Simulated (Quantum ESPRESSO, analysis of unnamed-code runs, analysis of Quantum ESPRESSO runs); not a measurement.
# Reproducing a measured local vibrational mode: U centre (hydride ion on a halide site) in KBr (Quantum ESPRESSO)

Aim: the local vibrational mode of the U centre (hydride ion on a halide site) in KBr, to be set beside the measurement. Set-up: PBE, PseudoDojo 0.4.1 SR PBE standard, 32-site cell, PBE lattice, k: 2x2x2 shifted. The model is a cell of 32 host atoms with 1 Br taken out and 1 H put in. The frequencies come from force constants among the defect atom and its neighbours, with the masses of the isotopes named. Other potentials or another program check that the number doesn't hang on one set of files.

What was measured. Threefold local mode of H-: 444 cm⁻¹, by infrared absorption (4.2-77 K) (quoted in “Electronic Absorption and Internal and External Vibrational Data of Atomic and Molecular Ions Doped in Alkali Halide Crystals (NSRDS-NBS 52)”, 1974, S. C. Jain, A. V. R. Warrier, S. K. Agarwal, quoting earlier work (1969)). Threefold local mode of D-: 318 cm⁻¹, by infrared absorption (4.2-77 K) (quoted in “Electronic Absorption and Internal and External Vibrational Data of Atomic and Molecular Ions Doped in Alkali Halide Crystals (NSRDS-NBS 52)”, 1974, S. C. Jain, A. V. R. Warrier, S. K. Agarwal, quoting earlier work (1969)). The calculation is set beside it at the end.

Method: Quantum ESPRESSO plane-wave DFT, PBE, PseudoDojo 0.4.1 SR PBE standard potentials; relaxation of all atoms of a defect supercell, in Quantum ESPRESSO 7.5.

### 1. The structure

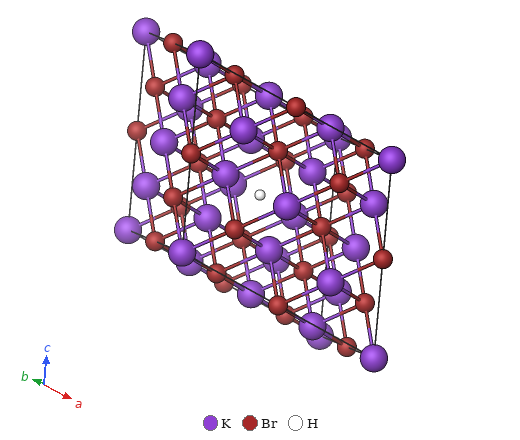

The cell as given, slightly off an axis (potassium purple, bromine red, hydrogen white). Some periodic images of atoms are drawn too.

The cell holds 32 atoms: 16 K, 15 Br and 1 H. Cell: a = 11.608 Å, b = 11.608 Å, c = 11.608 Å, α = 109.5°, β = 109.5°, γ = 109.5°. It derives from KBr (space group Fm-3m). Nearest the centre at fractional (0.500, 0.500, 0.500): H27 at 0.00 Å, K12 at 3.35 Å, K15 at 3.35 Å, K6 at 3.35 Å, K16 at 3.35 Å, K10 at 3.35 Å, K7 at 3.35 Å, Br28 at 4.74 Å.

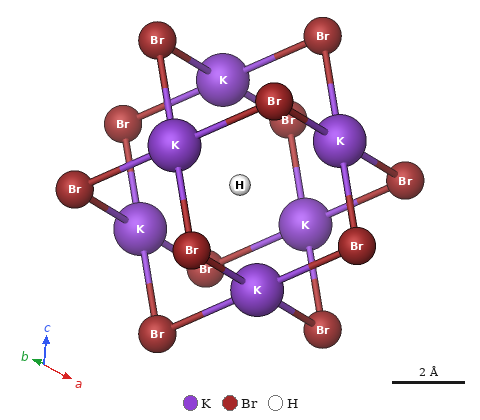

The atoms within 5 Å of the centre.

The host's primitive cell comes from a first run (Quantum ESPRESSO plane-wave DFT, PBE, PseudoDojo 0.4.1 SR PBE standard potentials; relaxation of cell and atoms of a defect-free cell): vectors of 4.739, 4.739 and 4.739 Å. That is 37.62 Å³ an atom, 4.7 % over the diffraction cell's volume. The supercell is built on it.

### 2. Relaxation, charge 0

Every later number rests on the structure around the defect, so the atoms are relaxed at the host's lattice first.

File pw.in:

```
&CONTROL
  calculation = 'relax'
  prefix = 'pwscf'
  outdir = './tmp'
  pseudo_dir = './pseudo'
  tprnfor = .true.
  disk_io = 'low'
  nstep = 70
  forc_conv_thr = 0.00039
  etot_conv_thr = 0.0001
/
&SYSTEM
  ibrav = 0
  nat = 32
  ntyp = 3
  ecutwfc = 74
  nbnd = 129
  occupations = 'smearing'
  smearing = 'fd'
  degauss = 0.00073499
/
&ELECTRONS
  conv_thr = 3d-08
  electron_maxstep = 100
  mixing_beta = 0.5
/
&IONS
  ion_dynamics = 'bfgs'
/
ATOMIC_SPECIES
K     39.0983 K.upf
Br    79.9040 Br.upf
H      1.0080 H.upf
CELL_PARAMETERS angstrom
  -6.7017241666    6.7017241666    6.7017241666
   6.7017241666   -6.7017241666    6.7017241666
   6.7017241666    6.7017241666   -6.7017241666
ATOMIC_POSITIONS crystal
K      0.0000000000    0.0000000000    0.0000000000
K      0.0000000000    0.2500000000    0.7500000000
K      0.0000000000    0.5000000000    0.5000000000
K      0.0000000000    0.7500000000    0.2500000000
K      0.2500000000    0.0000000000    0.7500000000
K      0.2500000000    0.2500000000    0.5000000000
K      0.2500000000    0.5000000000    0.2500000000
K      0.2500000000    0.7500000000    0.0000000000
K      0.5000000000    0.0000000000    0.5000000000
K      0.5000000000    0.2500000000    0.2500000000
K      0.5000000000    0.5000000000    0.0000000000
K      0.5000000000    0.7500000000    0.7500000000
K      0.7500000000    0.0000000000    0.2500000000
K      0.7500000000    0.2500000000    0.0000000000
K      0.7500000000    0.5000000000    0.7500000000
K      0.7500000000    0.7500000000    0.5000000000
Br     0.0000000000    0.0000000000    0.5000000000
Br     0.0000000000    0.2500000000    0.2500000000
Br     0.0000000000    0.5000000000    0.0000000000
Br     0.0000000000    0.7500000000    0.7500000000
Br     0.2500000000    0.0000000000    0.2500000000
Br     0.2500000000    0.2500000000    0.0000000000
Br     0.2500000000    0.5000000000    0.7500000000
Br     0.2500000000    0.7500000000    0.5000000000
Br     0.5000000000    0.0000000000    0.0000000000
Br     0.5000000000    0.2500000000    0.7500000000
H      0.5000000000    0.5000000000    0.5000000000
Br     0.5000000000    0.7500000000    0.2500000000
Br     0.7500000000    0.0000000000    0.7500000000
Br     0.7500000000    0.2500000000    0.5000000000
Br     0.7500000000    0.5000000000    0.2500000000
Br     0.7500000000    0.7500000000    0.0000000000
K_POINTS automatic
2 2 2 1 1 1
```

On the command line:

```sh
$ OMP_NUM_THREADS=1 mpirun -n 4 pw.x -nk 2 -in pw.in > pw.out
```

The program printed:

```text
This program is part of the open-source Quantum ESPRESSO suite
     for quantum simulation of materials; please cite
         "P. Giannozzi et al., J. Phys.:Condens. Matter 21 395502 (2009);
         "P. Giannozzi et al., J. Phys.:Condens. Matter 29 465901 (2017);
         "P. Giannozzi et al., J. Chem. Phys. 152 154105 (2020);
          URL
     in publications or presentations arising from this work. More details at

     Message from routine setup:
     using ibrav=0 with symmetry is DISCOURAGED, use correct ibrav instead

     K-points division:     npool     =       2
     Subspace diagonalization in iterative solution of the eigenvalue problem:
     a serial algorithm will be used

     --------------------
     sticks:   dense  smooth     PW     G-vecs:    dense   smooth      PW
     Min        5343    5343   1400               349256   349256   47077
     Max        5344    5344   1401               349257   349257   47078
     Sum       10687   10687   2801               698513   698513   94155

     Using Slab Decomposition

     bravais-lattice index     =            0
     lattice parameter (alat)  =      21.9354  a.u.
     unit-cell volume          =    8124.8666 (a.u.)^3
     number of atoms/cell      =           32
     number of atomic types    =            3
     number of electrons       =       250.00
     number of Kohn-Sham states=          129
     kinetic-energy cutoff     =      74.0000  Ry
     charge density cutoff     =     296.0000  Ry
     scf convergence threshold =      3.0E-08
     mixing beta               =       0.5000
     number of iterations used =            8  plain     mixing
     energy convergence thresh.=      1.0E-04
     force convergence thresh. =      3.9E-04
     Exchange-correlation= PBE
                           (   1   4   3   4   0   0   0)
     nstep                     =           70

     celldm(1)=  21.935424  celldm(2)=   0.000000  celldm(3)=   0.000000
     celldm(4)=   0.000000  celldm(5)=   0.000000  celldm(6)=   0.000000

     crystal axes: (cart. coord. in units of alat)
               a(1) = (  -0.577350   0.577350   0.577350 )
               a(2) = (   0.577350  -0.577350   0.577350 )
               a(3) = (   0.577350   0.577350  -0.577350 )

     reciprocal axes: (cart. coord. in units 2 pi/alat)
               b(1) = ( -0.000000  0.866025  0.866025 )
               b(2) = (  0.866025 -0.000000  0.866025 )
               b(3) = (  0.866025  0.866025  0.000000 )

     PseudoPot. # 1 for K  read from file:
     K.upf
     Pseudo is Norm-conserving + core correction, Zval =  9.0
     Generated using ONCVPSP code by D. R. Hamann
     Using radial grid of 2222 points,  6 beta functions with:
                l(1) =   0
                l(2) =   0
                l(3) =   1
                l(4) =   1
                l(5) =   2
                l(6) =   2

     PseudoPot. # 2 for Br read from file:
     Br.upf
     Pseudo is Norm-conserving + core correction, Zval =  7.0
     Generated using ONCVPSP code by D. R. Hamann
     Using radial grid of 1098 points,  6 beta functions with:
                l(1) =   0
                l(2) =   0
                l(3) =   1
                l(4) =   1
                l(5) =   2
                l(6) =   2

     PseudoPot. # 3 for H  read from file:
     H.upf
     Pseudo is Norm-conserving, Zval =  1.0
     Generated using ONCVPSP code by D. R. Hamann
     Using radial grid of 1166 points,  3 beta functions with:
                l(1) =   0
                l(2) =   0
                l(3) =   1

     atomic species   valence    mass     pseudopotential
     K                 9.00    39.09830     K ( 1.00)
     Br                7.00    79.90400     Br( 1.00)
     H                 1.00     1.00800     H ( 1.00)

     48 Sym. Ops., with inversion, found (36 have fractional translation)

   Cartesian axes

     site n.     atom                  positions (alat units)
         1        K      tau(   1) = (   0.0000000   0.0000000   0.0000000  )
         2        K      tau(   2) = (   0.5773503   0.2886751  -0.2886751  )
         3        K      tau(   3) = (   0.5773503   0.0000000   0.0000000  )
         4        K      tau(   4) = (   0.5773503  -0.2886751   0.2886751  )
         5        K      tau(   5) = (   0.2886751   0.5773503  -0.2886751  )
         6        K      tau(   6) = (   0.2886751   0.2886751   0.0000000  )
         7        K      tau(   7) = (   0.2886751   0.0000000   0.2886751  )
         8        K      tau(   8) = (   0.2886751  -0.2886751   0.5773503  )
         9        K      tau(   9) = (   0.0000000   0.5773503   0.0000000  )
        10        K      tau(  10) = (   0.0000000   0.2886751   0.2886751  )
        11        K      tau(  11) = (   0.0000000   0.0000000   0.5773503  )
        12        K      tau(  12) = (   0.5773503   0.2886751   0.2886751  )
        13        K      tau(  13) = (  -0.2886751   0.5773503   0.2886751  )
        14        K      tau(  14) = (  -0.2886751   0.2886751   0.5773503  )
        15        K      tau(  15) = (   0.2886751   0.5773503   0.2886751  )
        16        K      tau(  16) = (   0.2886751   0.2886751   0.5773503  )
        17        Br     tau(  17) = (   0.2886751   0.2886751  -0.2886751  )
        18        Br     tau(  18) = (   0.2886751   0.0000000   0.0000000  )
        19        Br     tau(  19) = (   0.2886751  -0.2886751   0.2886751  )
        20        Br     tau(  20) = (   0.8660254   0.0000000   0.0000000  )
        21        Br     tau(  21) = (   0.0000000   0.2886751   0.0000000  )
        22        Br     tau(  22) = (   0.0000000   0.0000000   0.2886751  )
        23        Br     tau(  23) = (   0.5773503   0.2886751   0.0000000  )
        24        Br     tau(  24) = (   0.5773503   0.0000000   0.2886751  )
        25        Br     tau(  25) = (  -0.2886751   0.2886751   0.2886751  )
        26        Br     tau(  26) = (   0.2886751   0.5773503   0.0000000  )
        27        H      tau(  27) = (   0.2886751   0.2886751   0.2886751  )
        28        Br     tau(  28) = (   0.2886751   0.0000000   0.5773503  )
        29        Br     tau(  29) = (   0.0000000   0.8660254   0.0000000  )
        30        Br     tau(  30) = (   0.0000000   0.5773503   0.2886751  )
        31        Br     tau(  31) = (   0.0000000   0.2886751   0.5773503  )
        32        Br     tau(  32) = (   0.0000000   0.0000000   0.8660254  )

     number of k points=     2  Fermi-Dirac smearing, width (Ry)=  0.0007
                       cart. coord. in units 2pi/alat
[...]
Self-consistent Calculation

     iteration #  1     ecut=    74.00 Ry     beta= 0.50
     Davidson diagonalization with overlap
     ethr =  1.00E-06,  avg # of iterations =  4.5

     Threshold (ethr) on eigenvalues was too large:
     Diagonalizing with lowered threshold

     Davidson diagonalization with overlap
     ethr =  2.82E-09,  avg # of iterations =  5.5

     total energy              =   -1438.83287011 Ry
     estimated scf accuracy    <       0.00000104 Ry

[... 70 further cycles ...]
     iteration #  6     ecut=    74.00 Ry     beta= 0.50
     Davidson diagonalization with overlap
     ethr =  6.95E-12,  avg # of iterations =  4.0

     total energy              =   -1438.83842157 Ry
     estimated scf accuracy    <          6.4E-10 Ry

     iteration #  7     ecut=    74.00 Ry     beta= 0.50
     Davidson diagonalization with overlap
     ethr =  2.58E-13,  avg # of iterations =  5.0

     End of self-consistent calculation

          k = 0.4330 0.4330 0.4330 ( 87176 PWs)   bands (ev):

[...]
6.4141

          k = 0.0000 0.0000 0.4330 ( 87435 PWs)   bands (ev):

[...]
6.7124

     the Fermi energy is     2.5313 ev

!    total energy              =   -1438.83842157 Ry
     estimated scf accuracy    <          1.6E-10 Ry
     smearing contrib. (-TS)   =       0.00000000 Ry
     internal energy E=F+TS    =   -1438.83842157 Ry

     The total energy is F=E-TS. E is the sum of the following terms:
     one-electron contribution =    -499.48157025 Ry
     hartree contribution      =     318.17451318 Ry
     xc contribution           =    -361.97076207 Ry
     ewald contribution        =    -895.56060242 Ry

     convergence has been achieved in   7 iterations

     Forces acting on atoms (cartesian axes, Ry/au):

[...]
Total force =     0.002138     Total SCF correction =     0.000040
     Energy error            =      1.2E-04 Ry
     Gradient error          =      6.1E-04 Ry/Bohr

     number of scf cycles    =  13
     number of bfgs steps    =  12

     energy             old  =   -1438.8382976710 Ry
     energy             new  =   -1438.8384215687 Ry

     CASE: energy            _new < energy            _old

     new trust radius        =       0.0073883161 bohr
     new conv_thr            =       0.0000000004 Ry

ATOMIC_POSITIONS (crystal)
[...]
NEW-OLD atomic charge density approx. for the potential

     Self-consistent Calculation

     iteration #  1     ecut=    74.00 Ry     beta= 0.50
     Davidson diagonalization with overlap
     ethr =  1.00E-06,  avg # of iterations =  5.0

     Threshold (ethr) on eigenvalues was too large:
     Diagonalizing with lowered threshold

     Davidson diagonalization with overlap
     ethr =  5.36E-09,  avg # of iterations =  4.0

     total energy              =   -1438.83845449 Ry
     estimated scf accuracy    <       0.00002955 Ry

     iteration #  2     ecut=    74.00 Ry     beta= 0.50
     Davidson diagonalization with overlap
     ethr =  1.18E-08,  avg # of iterations =  2.0

     total energy              =   -1438.83846260 Ry
     estimated scf accuracy    <       0.00000265 Ry

     iteration #  3     ecut=    74.00 Ry     beta= 0.50
     Davidson diagonalization with overlap
     ethr =  1.06E-09,  avg # of iterations =  2.0

     total energy              =   -1438.83846292 Ry
     estimated scf accuracy    <       0.00000025 Ry

     iteration #  4     ecut=    74.00 Ry     beta= 0.50
     Davidson diagonalization with overlap
     ethr =  9.99E-11,  avg # of iterations =  4.0

     total energy              =   -1438.83846300 Ry
     estimated scf accuracy    <       0.00000011 Ry

     iteration #  5     ecut=    74.00 Ry     beta= 0.50
     Davidson diagonalization with overlap
     ethr =  4.32E-11,  avg # of iterations =  2.0

     total energy              =   -1438.83846302 Ry
     estimated scf accuracy    <          3.2E-09 Ry

     iteration #  6     ecut=    74.00 Ry     beta= 0.50
     Davidson diagonalization with overlap
     ethr =  1.29E-12,  avg # of iterations =  5.0

     total energy              =   -1438.83846303 Ry
     estimated scf accuracy    <          2.4E-09 Ry

     iteration #  7     ecut=    74.00 Ry     beta= 0.50
     Davidson diagonalization with overlap
     ethr =  9.59E-13,  avg # of iterations =  2.0

     total energy              =   -1438.83846302 Ry
     estimated scf accuracy    <          1.5E-09 Ry

     iteration #  8     ecut=    74.00 Ry     beta= 0.50
     Davidson diagonalization with overlap
     ethr =  6.20E-13,  avg # of iterations =  3.0

     End of self-consistent calculation

          k = 0.4330 0.4330 0.4330 ( 87176 PWs)   bands (ev):

[...]
6.4168

          k = 0.0000 0.0000 0.4330 ( 87435 PWs)   bands (ev):

[...]
-10.7351 -10.7212 -10.7114 -10.6923 -10.6409 -10.6409 -10.6373 -10.6373
   -10.6339 -10.6321 -10.6141 -10.5678 -10.5648 -10.5648 -10.5508  -0.3751
    -0.3347  -0.2841  -0.2841  -0.1726  -0.1444  -0.1444  -0.1269  -0.1175
    -0.0851  -0.0685  -0.0685  -0.0369  -0.0050  -0.0050   0.0866   0.1114
     0.1705   0.1705   0.2163   0.2523   0.2675   0.2675   0.2744   0.2797
     0.2824   0.2824   0.2863   0.3086   0.3123   0.3123   0.3152   0.3674
     0.3891   0.3908   0.3990   0.3990   0.4130   0.4130   0.4560   0.4634
     0.4634   0.4655   0.5847   0.5847   1.9889   5.4499   6.3942   6.3942
     6.7071

     the Fermi energy is     2.5280 ev

!    total energy              =   -1438.83846302 Ry
     estimated scf accuracy    <          6.8E-11 Ry
     smearing contrib. (-TS)   =       0.00000000 Ry
     internal energy E=F+TS    =   -1438.83846302 Ry

     The total energy is F=E-TS. E is the sum of the following terms:
     one-electron contribution =    -499.56030010 Ry
     hartree contribution      =     318.21198512 Ry
     xc contribution           =    -361.97144125 Ry
     ewald contribution        =    -895.51870680 Ry

     convergence has been achieved in   8 iterations

     Forces acting on atoms (cartesian axes, Ry/au):

[...]
atom   25 type  2   force =    -0.00000000   -0.00000000   -0.00000000
     atom   26 type  2   force =     0.00000000   -0.00005651    0.00005651
     atom   27 type  3   force =     0.00000000    0.00000000    0.00000000
     atom   28 type  2   force =    -0.00000000    0.00005651   -0.00005651
     atom   29 type  2   force =    -0.00005651    0.00000000   -0.00005651
     atom   30 type  2   force =     0.00005651   -0.00005651    0.00000000
     atom   31 type  2   force =     0.00005651   -0.00000000   -0.00005651
     atom   32 type  2   force =    -0.00005651   -0.00005651   -0.00000000

     Total force =     0.000803     Total SCF correction =     0.000037
     Energy error            =      4.1E-05 Ry
     Gradient error          =      3.1E-04 Ry/Bohr

     bfgs converged in  14 scf cycles and  13 bfgs steps
     (criteria: energy <  1.0E-04 Ry, force <  3.9E-04 Ry/Bohr)

     End of BFGS Geometry Optimization

     Final energy             =   -1438.8384630250 Ry

     File ./tmp/pwscf.bfgs deleted, as requested
Begin final coordinates

ATOMIC_POSITIONS (crystal)
[...]
Br               0.5000000000        0.0000000000       -0.0000000000
Br               0.5000000000        0.2514999032        0.7485000968
H                0.5000000000        0.5000000000        0.5000000000
Br               0.5000000000        0.7485000968        0.2514999032
Br               0.7485000968       -0.0029998064        0.7485000968
Br               0.7485000968        0.2514999032        0.5000000000
Br               0.7485000968        0.5000000000        0.2514999032
Br               0.7485000968        0.7485000968       -0.0029998064
End final coordinates

=------------------------------------------------------------------------------=
   JOB DONE.
=------------------------------------------------------------------------------=
```

Wall time 16 min (4 MPI ranks of AMD EPYC 9R45, shared host); peak memory 4.3 GiB.

[end of part 1 of 2]

[Logs are printed without paths, hosts, clocks, repeated set-up lines and the standing remarks that a program may print on its own settings, such as how far it seeks lower states.]

[Hosts, paths, dates, database ids (printed as entryN), source tags and the programs' standing remarks are cut or masked in the printed files.]

[For some hosts the program warned that the k-mesh of the response run may be too coarse for force constants and the static dielectric constant; such warnings are not shown here.]
